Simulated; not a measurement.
LuAs: geometry relaxation

The run: geometry relaxation of LuAs (2 atoms in the cell). Method and program: DFT, PBEsol, PAW with the program's default frozen-core files, scalar-relativistic, no spin polarisation.

The structure was built on a prototype by a generator; it need not be a known phase. Its volume is 0.73 times that of the source entry. It belongs to a series of runs on one base structure; here: rocksalt relaxed under pressure, PAW files. Figures and captions count atoms from 1; the log counts them from 0 in places.

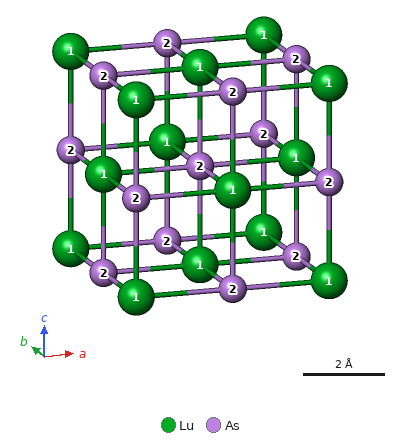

**Figure 1.** The starting structure (ball-and-stick view of the cell 4 times as large as that of the calculation, set on its symmetry axes, seen slightly off an axis; atoms are numbered from 1 in the order of the input). An atom can appear more than once, as a periodic image.

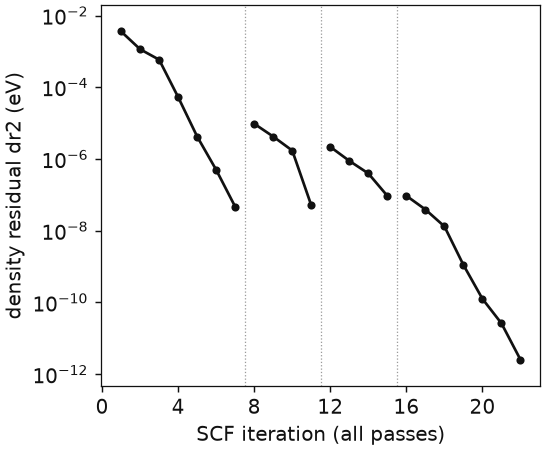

**Figure 2.** Convergence of the self-consistent field: density residual dr2 against the SCF iteration. The dotted lines part the SCF passes of the relaxation: geometry steps, rejected trials and re-solves on a re-selected basis. The passes take 7, 4, 4 and 7 iterations.

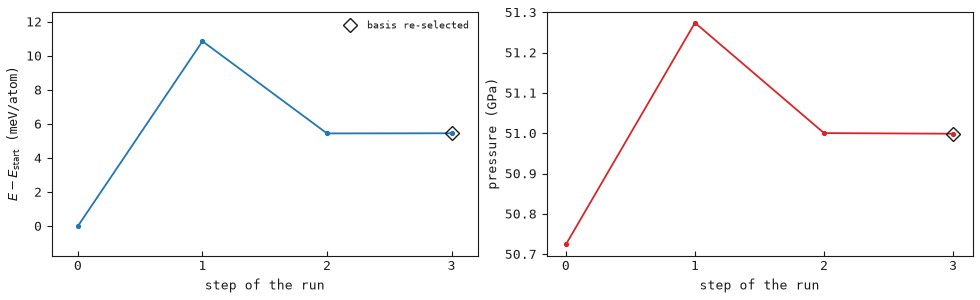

**Figure 3.** Progress of the relaxation, step by step (the first geometry is step 0 here and step 1 in the log). The energy rises by 5.4 meV per atom in 2 geometry steps. All forces vanish by symmetry, so only the cell relaxes. The pressure goes from 50.72 to 51.00 GPa. The atoms keep their places relative to the cell (all moves are under 0.005 Å). The volume changes by −0.1 %, with a = b = c 5.044 → 5.042 Å (0.0 %). The space group stays Fm-3m (No. 225). A last SCF at the same geometry on a re-selected plane-wave basis shifts the energy by +0.0 meV per atom.

The input and output of the run follow.

**Input**
```yaml
crystal:
  lattice:
    - [0.0, 2.5220076846, 2.5220076846]
    - [2.5220076846, 0.0, 2.5220076846]
    - [2.5220076846, 2.5220076846, 0.0]
  atoms:
    - { symbol: Lu, position: [0.0, 0.0, 0.0] }
    - { symbol: As, position: [0.5, 0.5, 0.5] }
kpoints:
  mp_grid: { grid: [13, 13, 13] }
scf:
  occupations: { method: fermi_dirac, width: 0.1 }
hamiltonian:
  xc: pbesol
  pseudopotentials: { kind: paw }
output:
  forces: true
  stress: true
  eigenvalues: true
relax:
  f_tol: 0.005
  max_steps: 40
  cell: { p_target: 51.0, stress_tol: 0.03 }
```

Run as:
```bash
dft run input.yaml --threads 1 --pin off --max-ram 3584MiB --backend cpu --events-out ev --progress --plain --runs-dir out
```

**What the program printed**
```
Engine: dft, x86_64-unknown-linux-gnu
Pseudopotentials: kind: paw
Pseudopotential: Lu, paw, valence charge 25, recommended cutoff 420 eV (normal), Lu.paw
Pseudopotential: As, paw, valence charge 15, recommended cutoff 420 eV (normal), As.paw
Functional definition: PBEsol
  exchange = pbesol_x
  correlation = pbesol_c
Crystal: 2 atoms, lattice volume = 32.083 Å³
Basis set: ecut = 420 eV, 609 PW (Γ), exchange–correlation on 48×48×48 points (8 copies of the dense FFT grid, shifted against one another)
Bands: 24, of which v1, the nominal top of the filled ones, is band 20 counted from 1 (19 counted from 0)
Symmetry: 48 space group operations
Space group: Fm-3m (ITA 225), of the structure as read, at distance tolerance 3.2e-5 Å
k-points: 84 of 2197
Non-local potential: Lu, projectors of the file, l = 0: 3, l = 1: 2, l = 2: 2, l = 3: 3
Non-local potential: As, projectors of the file, l = 0: 2, l = 1: 2, l = 2: 3, l = 3: 1
PAW form: soft (Blöchl's): semilocal exchange-correlation on the pseudo side does not see the compensation charge
PAW frozen core: Lu, regenerated for the run's functional, and the local potential with it (the file was generated under x = pbe(κ = 0.804, μ = 0.2195149727645171), c = pbe(β = 0.06672455060314922))
PAW frozen core: As, regenerated for the run's functional, and the local potential with it (the file was generated under x = pbe(κ = 0.804, μ = 0.2195149727645171), c = pbe(β = 0.06672455060314922))
PAW one-centre angular grid: Lu, 590 points (default); XC on 64 Gauss nodes
PAW one-centre angular grid: As, 590 points (default); XC on 64 Gauss nodes
Initial density: superposition of atomic densities (neutral atoms: chi_scale 0, normalization atom), corrected by the library's trained network
Initial wavefunctions: pseudopotential atomic-orbital guess
Functional: x = pbesol(κ = 0.804, μ = 0.12345679012345678), c = pbesol(β = 0.046)
SCF iter   1: F=—  HF=-19425.982122 eV  |F-HF|=—  |Δ(HF+E_count)|=         —  Δρ=4.24e-3  dr2=3.60e-3  ethr=1.77e-3  ⟨swp⟩=5.8  Hψ=10326  notcnv=0
preconditioner: auto → Kerker (q_TF=auto, 2.830 Å⁻¹)  [metal: Δε(μ)=0.041 eV  Ē_g=20.423 eV  σ=0.100 eV  W_gap=0.10  n_scr=14 (ndim 8)  ℏωp=40.4 eV  f_vac=0.000  D(μ)=0.34/eV (n_scr^D=0)]
SCF iter   2: F=—  HF=-19425.977215 eV  |F-HF|=—  |Δ(HF+E_count)|=   4.91e-3  Δρ=2.19e-3  dr2=1.15e-3  ethr=8.99e-6  ⟨swp⟩=3.5  Hψ=6261  notcnv=0
SCF iter   3: F=—  HF=-19425.977064 eV  |F-HF|=—  |Δ(HF+E_count)|=   1.51e-4  Δρ=1.77e-3  dr2=5.88e-4  ethr=2.88e-6  ⟨swp⟩=3.2  Hψ=4004  notcnv=0
SCF iter   4: F=—  HF=-19425.976914 eV  |F-HF|=—  |Δ(HF+E_count)|=   1.50e-4  Δρ=4.91e-4  dr2=5.31e-5  ethr=1.47e-6  ⟨swp⟩=2.4  Hψ=4094  notcnv=0
SCF iter   5: F=—  HF=-19425.976913 eV  |F-HF|=—  |Δ(HF+E_count)|=   1.09e-6  Δρ=1.38e-4  dr2=4.22e-6  ethr=1.33e-7  ⟨swp⟩=2.2  Hψ=3761  notcnv=0
SCF iter   6: F=—  HF=-19425.976912 eV  |F-HF|=—  |Δ(HF+E_count)|=   6.67e-7  Δρ=4.81e-5  dr2=4.98e-7  ethr=1.05e-8  ⟨swp⟩=2.9  Hψ=4072  notcnv=0
SCF iter   7: F=-19425.976912 eV  HF=-19425.976912 eV  |F-HF|=2.66e-8  |Δ(HF+E_count)|=   4.50e-7  Δρ=1.55e-5  dr2=4.65e-8  ethr=2.50e-10  ⟨swp⟩=9.9  Hψ=13939  notcnv=0
SCF 1 converged in 7 iterations: F = -19425.976912 eV  dr2 = 4.65e-8
  greatest PAW one-centre occupation: 0.999 electrons in one spin orbital (limit 2), on the As atom at site 1 (counted from 0), in its partial waves of l = 2
relax step   1: F+E_penalty+E_count = -19425.97691152 eV  Δ(F+E_penalty+E_count) = +0.000e0 eV  max|allowed force component| = 1.551e-29 eV/Å  Δτ_max = 0.0000 Å  P = +50.724 GPa  Ω = 32.083 Å³  (7 SCF iters, dr2 threshold 1.00e-7 eV, accepted)
Crystal: 2 atoms, lattice volume = 32.014 Å³
Initial density: handed on by an earlier stage of this run
Initial wavefunctions: those handed on with the density
iter 1 solved again at ethr=2.87e-8 eV; its pass at ethr=3.10e-3 eV (dr2=1.15e-5 eV) is discarded
SCF iter   1: F=—  HF=-19425.955215 eV  |F-HF|=—  |Δ(HF+E_count)|=         —  Δρ=2.00e-4  dr2=9.63e-6  ethr=2.87e-8  ⟨swp⟩=3.6  Hψ=12716  notcnv=0
preconditioner: auto → Kerker (q_TF=auto, 2.831 Å⁻¹)  [metal: Δε(μ)=0.042 eV  Ē_g=20.466 eV  σ=0.100 eV  W_gap=0.11  n_scr=14 (ndim 8)  ℏωp=40.5 eV  f_vac=0.000  D(μ)=0.33/eV (n_scr^D=0)]
SCF iter   2: F=—  HF=-19425.955212 eV  |F-HF|=—  |Δ(HF+E_count)|=   3.03e-6  Δρ=9.27e-5  dr2=4.22e-6  ethr=2.41e-8  ⟨swp⟩=2.4  Hψ=3918  notcnv=0
SCF iter   3: F=—  HF=-19425.955211 eV  |F-HF|=—  |Δ(HF+E_count)|=   1.34e-6  Δρ=8.27e-5  dr2=1.72e-6  ethr=1.06e-8  ⟨swp⟩=2.9  Hψ=4219  notcnv=0
SCF iter   4: F=-19425.955210 eV  HF=-19425.955210 eV  |F-HF|=3.29e-8  |Δ(HF+E_count)|=   1.02e-6  Δρ=1.58e-5  dr2=5.10e-8  ethr=4.77e-10  ⟨swp⟩=7.4  Hψ=14682  notcnv=0
SCF 2 converged in 4 iterations: F = -19425.955210 eV  dr2 = 5.10e-8
relax step   2: F+E_penalty+E_count = -19425.95520997 eV  Δ(F+E_penalty+E_count) = +2.170e-2 eV  max|allowed force component| = 6.311e-30 eV/Å  Δτ_max = 0.0000 Å  P = +51.274 GPa  Ω = 32.014 Å³  energy of the carried Pulay correction = +3.251e-5 eV  (4 SCF iters, dr2 threshold 1.91e-7 eV, accepted)
Crystal: 2 atoms, lattice volume = 32.048 Å³
iter 1 solved again at ethr=6.00e-9 eV; its pass at ethr=3.10e-3 eV (dr2=2.40e-6 eV) is discarded
SCF iter   1: F=—  HF=-19425.966037 eV  |F-HF|=—  |Δ(HF+E_count)|=         —  Δρ=1.01e-4  dr2=2.18e-6  ethr=6.00e-9  ⟨swp⟩=3.7  Hψ=12781  notcnv=0
preconditioner: auto → Kerker (q_TF=auto, 2.831 Å⁻¹)  [metal: Δε(μ)=0.044 eV  Ē_g=20.467 eV  σ=0.100 eV  W_gap=0.11  n_scr=14 (ndim 8)  ℏωp=40.4 eV  f_vac=0.000  D(μ)=0.33/eV (n_scr^D=0)]
SCF iter   2: F=—  HF=-19425.966037 eV  |F-HF|=—  |Δ(HF+E_count)|=   8.50e-7  Δρ=4.13e-5  dr2=8.88e-7  ethr=5.45e-9  ⟨swp⟩=2.7  Hψ=4073  notcnv=0
SCF iter   3: F=—  HF=-19425.966036 eV  |F-HF|=—  |Δ(HF+E_count)|=   3.45e-7  Δρ=3.75e-5  dr2=3.96e-7  ethr=2.22e-9  ⟨swp⟩=3.0  Hψ=4070  notcnv=0
SCF iter   4: F=-19425.966036 eV  HF=-19425.966036 eV  |F-HF|=9.07e-8  |Δ(HF+E_count)|=   1.76e-7  Δρ=1.66e-5  dr2=9.37e-8  ethr=4.69e-10  ⟨swp⟩=7.9  Hψ=12202  notcnv=0
SCF 3 converged in 4 iterations: F = -19425.966036 eV  dr2 = 9.37e-8
relax step   3: F+E_penalty+E_count = -19425.96603591 eV  Δ(F+E_penalty+E_count) = -1.083e-2 eV  max|allowed force component| = 5.785e-30 eV/Å  Δτ_max = 0.0000 Å  P = +51.000 GPa  Ω = 32.048 Å³  energy of the carried Pulay correction = +1.633e-5 eV  (4 SCF iters, dr2 threshold 1.88e-7 eV, accepted)
Initial wavefunctions: pseudopotential atomic-orbital guess (no wavefunctions were taken with the density)
iter 1 solved again at ethr=1.20e-7 eV; its pass at ethr=3.10e-3 eV (dr2=4.80e-5 eV) is discarded
SCF iter   1: F=—  HF=-19425.966019 eV  |F-HF|=—  |Δ(HF+E_count)|=         —  Δρ=1.66e-5  dr2=9.42e-8  ethr=1.20e-7  ⟨swp⟩=5.2  Hψ=18994  notcnv=0
preconditioner: auto → Kerker (q_TF=auto, 2.831 Å⁻¹)  [metal: Δε(μ)=0.043 eV  Ē_g=20.466 eV  σ=0.100 eV  W_gap=0.11  n_scr=14 (ndim 8)  ℏωp=40.4 eV  f_vac=0.000  D(μ)=0.33/eV (n_scr^D=0)]
SCF iter   2: F=—  HF=-19425.966018 eV  |F-HF|=—  |Δ(HF+E_count)|=   9.28e-7  Δρ=8.61e-6  dr2=3.91e-8  ethr=2.36e-10  ⟨swp⟩=3.3  Hψ=5456  notcnv=0
SCF iter   3: F=—  HF=-19425.966018 eV  |F-HF|=—  |Δ(HF+E_count)|=   1.14e-8  Δρ=6.71e-6  dr2=1.32e-8  ethr=9.78e-11  ⟨swp⟩=2.9  Hψ=4283  notcnv=0
SCF iter   4: F=—  HF=-19425.966018 eV  |F-HF|=—  |Δ(HF+E_count)|=   8.77e-9  Δρ=1.90e-6  dr2=1.11e-9  ethr=3.31e-11  ⟨swp⟩=2.8  Hψ=4814  notcnv=0
SCF iter   5: F=—  HF=-19425.966018 eV  |F-HF|=—  |Δ(HF+E_count)|=  5.49e-10  Δρ=9.06e-7  dr2=1.26e-10  ethr=2.78e-12  ⟨swp⟩=2.3  Hψ=4088  notcnv=0
SCF iter   6: F=—  HF=-19425.966018 eV  |F-HF|=—  |Δ(HF+E_count)|=  3.64e-11  Δρ=3.43e-7  dr2=2.61e-11  ethr=1.00e-12  ⟨swp⟩=2.3  Hψ=3786  notcnv=0
SCF iter   7: F=-19425.966018 eV  HF=-19425.966018 eV  |F-HF|=7.28e-12  |Δ(HF+E_count)|=  1.46e-11  Δρ=1.01e-7  dr2=2.53e-12  ethr=1.00e-12  ⟨swp⟩=8.8  Hψ=14312  notcnv=0
SCF 4 converged in 7 iterations: F = -19425.966018 eV  dr2 = 2.53e-12
relax step   4: F+E_penalty+E_count = -19425.96601766 eV  Δ(F+E_penalty+E_count) = +1.824e-5 eV  max|allowed force component| = 3.024e-30 eV/Å  Δτ_max = 0.0000 Å  P = +50.999 GPa  Ω = 32.048 Å³  stress off target by 1.30e-3 GPa  SCF on the basis re-selected at this cell (its energy is not comparable with the rows above)  (7 SCF iters)
basis re-selected at this cell: Δ(F+E_penalty+E_count) = +1.824e-5 eV, ΔP = -0.002 GPa vs the last step (what re-selecting the basis moved, of the pressure what is left beyond the Pulay correction that the steps carried, after the strain that the cell walked since its last selection, with what the two solves' SCF thresholds leave and, on support functions, any second-order correction that the steps lacked; it is no measure of the basis error at this ecutwfc). This SCF's stress stands 1.30e-3 GPa from its target on what of the cell is left free (relax.cell.stress_tol is 3.00e-2 GPa) and its largest allowed force component is 3.02e-30 eV/Å (relax.f_tol is 5.00e-3 eV/Å): within both
SCF converged after 7 iterations
Free energy (F): -19425.966018 eV
Harris-Foulkes:  -19425.966018 eV  (|F-HF|=7.28e-12)
Internal energy: -19425.955324 eV  (E = F + TS)
E sigma→0 (E₀):  -19425.960671 eV
Entropy (-TS):   -0.010693 eV (-5.347 meV/atom)
Fermi energy:    19.992321 eV
--- Per-component energies (eV) ---
  E_band       = 90.477233
  E_kinetic    = 547.497408
  E_local      = -7004.512465  (includes V_loc(G=0)·N_el)
  E_nonlocal   = -89.918584
  E_hartree    = 3205.093656
  E_xc         = -305.957480
  E_vxc        = -350.954549  (∫ρ·V_xc dr)
  E_paw        = -9048.539502  (= ΣΔE_a)
  E_vpaw       = 578.178179  (= ΣTr[D̂ρ^β])
  E_aug_tail   = 0.000039  (compensation charges beyond the density's cutoff)
  E_ewald      = -6731.776994
  E_core_change = 2.158596  (= ΣΔE_core)
  E_smearing   = -0.010693  (= −TS)
  E_closure    = 0.000000  (closes the sum)
  Σ components = -19425.966018   (vs F -19425.966018, Δ=0.00e0)
--- Forces (eV/Å), atoms counted from 1 ---
  atom   1  Lu    -0.00000000     0.00000000    -0.00000000
  atom   2  As     0.00000000    -0.00000000     0.00000000
  max |Σ_I F_I| component: 5.00e-30 eV/Å
--- Stress (GPa, compression-positive) ---
       50.998695      -0.000000      -0.000000
       -0.000000      50.998695      -0.000000
       -0.000000      -0.000000      50.998695
  P = ⅓ Tr σ = 50.9987 GPa (509.987 kbar)
--- Band table (eV; the first three rows and the last of 84) ---
  k-point 0: bands = ["-35.0134", "-14.8669", "-14.8669", "-14.8273", "-14.8273", "-14.8273", "-5.7488", "-5.7488", "-5.7488", "6.6818", "15.8346", "15.8346", "15.8346", "15.9918", "16.1104", "16.1104", "16.1104", "21.1624", "21.1624", "21.1624", "21.6552", "21.6552", "21.6552", "22.7041"]
  k-point 1: bands = ["-35.0119", "-14.8677", "-14.8677", "-14.8273", "-14.8271", "-14.8271", "-5.7871", "-5.7493", "-5.7493", "6.8208", "15.8201", "15.8396", "15.8396", "15.9944", "16.1041", "16.1041", "16.1107", "20.1602", "20.5684", "20.5684", "21.5448", "21.5448", "22.1742", "23.7180"]
  k-point 2: bands = ["-35.0077", "-14.8698", "-14.8698", "-14.8273", "-14.8263", "-14.8263", "-5.8907", "-5.7507", "-5.7507", "7.2215", "15.7679", "15.8557", "15.8557", "16.0016", "16.0876", "16.0876", "16.1113", "18.7513", "19.5199", "19.5199", "21.9213", "21.9213", "22.4827", "25.3045"]
  k-point 83: bands = ["-34.9801", "-14.8737", "-14.8606", "-14.8255", "-14.8240", "-14.8181", "-6.1156", "-6.0669", "-5.9291", "9.2877", "15.6493", "15.9669", "15.9889", "16.0441", "16.0449", "16.0856", "16.0954", "16.5063", "16.8841", "17.2511", "23.3564", "23.9834", "25.3203", "26.7844"]
--- Relaxed structure (3 steps of the walk, 3 accepted, 1 SCFs on fresh bases) ---
  F+E_penalty+E_count = -19425.96601766 eV   max|allowed force component| = 3.024e-30 eV/Å   (the final SCF, on the basis selected at the relaxed cell)
  cell:  # Å, volume = 32.0483 Å³
    - [5.095372032895588e-35, 2.5211083059496873, 2.5211083059496873]
    - [2.5211083059496873, -4.585834829606031e-34, 2.5211083059496873]
    - [2.5211083059496873, 2.5211083059496873, -6.114446439474708e-34]
  atoms:
    - { symbol: Lu, position: [4.931903115701694e-35, -4.454622169020932e-35, -2.545498382297938e-35] }
    - { symbol: As, position: [0.5, 0.5, 0.5] }
```

**Trajectory as extended XYZ (Å, eV, eV/Å), 4 frames, from step=1 to step=4**
```
2
Lattice="0.0000 2.5220 2.5220 2.5220 0.0000 2.5220 2.5220 2.5220 0.0000" Properties=species:S:1:pos:R:3:forces:R:3 step=1 energy=-19425.97691 pressure_GPa=50.72
Lu    0.0000    0.0000    0.0000    0.0000   0.0000   0.0000
As    2.5220    2.5220    2.5220    0.0000   0.0000   0.0000
2
Lattice="0.0000 2.5202 2.5202 2.5202 0.0000 2.5202 2.5202 2.5202 0.0000" Properties=species:S:1:pos:R:3:forces:R:3 step=2 energy=-19425.95521 pressure_GPa=51.27
Lu    0.0000    0.0000    0.0000    0.0000   0.0000   0.0000
As    2.5202    2.5202    2.5202    0.0000   0.0000   0.0000
2
Lattice="0.0000 2.5211 2.5211 2.5211 0.0000 2.5211 2.5211 2.5211 0.0000" Properties=species:S:1:pos:R:3:forces:R:3 step=3 energy=-19425.96604 pressure_GPa=51.00
Lu    0.0000    0.0000    0.0000    0.0000   0.0000   0.0000
As    2.5211    2.5211    2.5211    0.0000   0.0000   0.0000
2
Lattice="0.0000 2.5211 2.5211 2.5211 0.0000 2.5211 2.5211 2.5211 0.0000" Properties=species:S:1:pos:R:3:forces:R:3 step=4 energy=-19425.96602 pressure_GPa=51.00
Lu    0.0000    0.0000    0.0000    0.0000   0.0000   0.0000
As    2.5211    2.5211    2.5211    0.0000   0.0000   0.0000
```

**Summary**

```csv
quantity,value
outcome,converged
space group (tolerance 0.01 Å),Fm-3m (225)
electrons treated,40
free energy,−19425.9660 eV
Fermi energy,19.992 eV
pressure,51.00 GPa
final volume,32.05 Å³
largest force (length of the vector) at the end,under 0.001 eV/Å
final cell,"a = 3.565 Å, b = 3.565 Å, c = 3.565 Å, α = 60.00°, β = 60.00°, γ = 60.00°"
hardware,"1 thread of Intel Xeon (Granite Rapids), 32 GiB of memory available, shared host"
wall time,8.3 s
peak memory,0.44 GiB
```

**Notes**

The cell was relaxed to the target pressure of the input; what is minimised is then the enthalpy E + pV.
